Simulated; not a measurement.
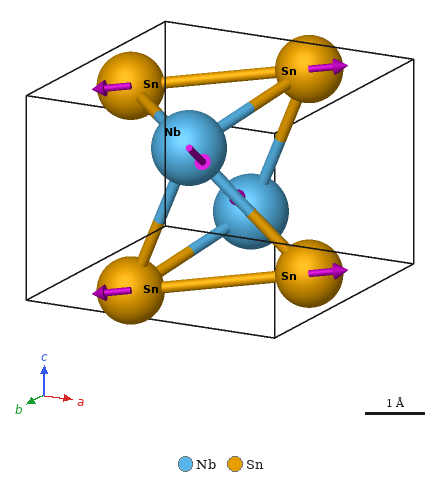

This is a relaxation of solid NbSn (built on the CuAu (L1_0)_123 type). The starting structure is drawn; purple arrows show the displacements (the part carried along by the change of the cell is left out), 5 times their true length.

Style: ball-and-stick. Shown: the cell of the calculation, from a free direction.

Case: the structure that the rattled CuAu (L1_0) type (P4/mmm, No. 123) fell into.

All numbers below come from an electronic-structure code, DFT PBE, scalar-relativistic, plane waves, PAW. Settings: plane-wave cutoff 420 eV; k-point mesh 10 × 10 × 12; occupations gaussian; smearing width 0.1 eV; no spin polarisation; cell and atoms relaxed; force threshold 0.01 eV/Å; at most 80 steps.

Which element moves most?

Niobium: up to 0.21 Å, against 0.14 Å for tin.

Describe the change and its energy.

The largest moves relative to the cell, 0.21 Å, are those of Nb atoms. By element the largest moves are Nb 0.21 Å, Sn 0.14 Å. The drawn cell changes as follows: a = b 4.708 → 4.749 Å (+0.9 %), c 3.664 → 3.592 Å (−2.0 %), γ 94.0° → 97.8°; the volume changes by −0.9 %. Near-neighbour distances that change, for instance: Nb–Nb 3.642 → 3.123 Å, Sn–Sn 3.174 → 3.578 Å, Nb–Nb 2.778 → 3.122 Å, Sn–Sn 3.221 → 3.123 Å. The space group (tolerance 0.01 Å) goes from Cmmm (No. 65) to Pmmm (No. 47). Over 8 accepted moves (11 points after the start) the energy falls by 4.6 meV per atom. The largest force component goes from 0.049 to 0.00017 eV/Å. The pressure goes from 0.14 to 0.00 GPa. The line search rejected the trial step at point 5 of the run, counted from 0. At 2 points the geometry stayed and the basis and grid were re-selected for the new cell (energy shift of less than 0.05 meV per atom at most each time).

The PBE cell relaxation behind this (4 atoms in its input) took 6.8 min of wall time on one thread of Intel Xeon Platinum 8375C (Ice Lake), with a peak memory of 0.73 GiB. The command was `dft run input.yaml --threads 1 --pin off --max-ram 2560MiB --backend cpu --events-out ev --progress --plain --runs-dir out`. The host was shared, and the program was a development build.
